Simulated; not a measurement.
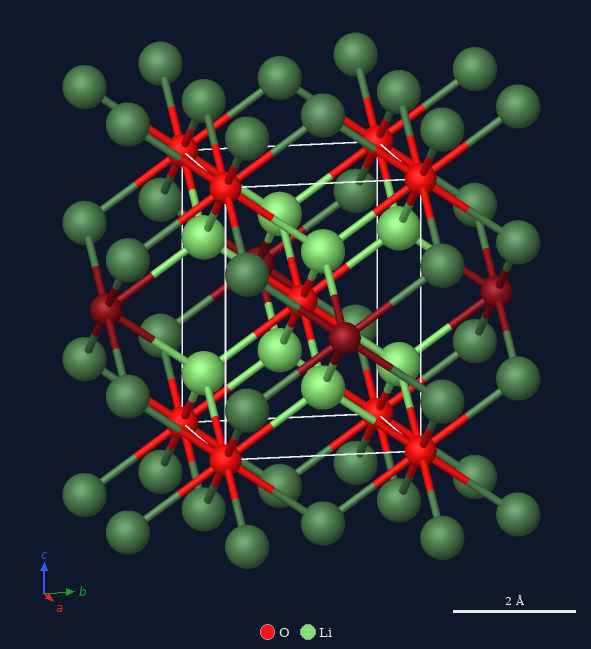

We look at a ball-and-stick model of the crystal slightly off an axis. Thin lines show the conventional unit cell, with boundary atoms drawn in all their periodic places. Every bond is drawn to its end, so some atoms lie outside the box, in fainter colours.

Li2O, space group Immm (No. 71), a = 3.169 Å, b = 3.298 Å, c = 4.573 Å, α = 90.00°, β = 90.00°, γ = 90.00°. Its origin is a structure type filled with these elements by a generator (whether the compound takes this form wasn't checked). The cell was then strained or its atoms displaced on purpose. The program was used for an electronic-structure calculation on it.

This one geometry was computed with an electronic-structure code (DFT, plane waves, PAW) at three levels of theory: r2SCAN, PBE and HSE06. It was relaxed with r2SCAN and then strained.

Question: Which level gives the highest pressure at this volume, and what does that say about its equilibrium volume?

Answer: Highest: PBE (3.1 GPa), which points to the largest equilibrium volume. Lowest, with the smallest volume: r2SCAN (0.2 GPa) and HSE06 (-0.2 GPa). Levels within 0.5 GPa of each other can't be told apart.

Question: How does the band gap change with the level of theory?

Answer: PBE: a gap of 4.99 eV, indirect; r2SCAN: a gap of 5.71 eV, indirect; HSE06: a gap of 6.60 eV, indirect.

Question: Collect the results in a table.

Answer:
| level | cutoff (eV) | k-mesh of the run's cell | gap (eV) | pressure (GPa) |
| --- | --- | --- | --- | --- |
| r2SCAN | 500 | 10×10×10 | 5.71 | 0.2 |
| PBE | 420 | 10×10×10 | 4.99 | 3.1 |
| HSE06 | 420 | 6×6×6 | 6.60 | -0.2 |

Gaps are taken on the k-mesh or band path of each run.

Wall time of the runs with 3 atoms in the input: PBE single point, 1.5 s; r2SCAN single point, 3.2 s; HSE06 single point, 24 s. They ran on 2 threads (processor not recorded). Launch command: `dft run input.yaml --threads 2 --pin off --max-ram 2211MiB --backend cpu --events-out ev --progress --plain --runs-dir out`. This isn't a like-for-like benchmark. The program was a development build.
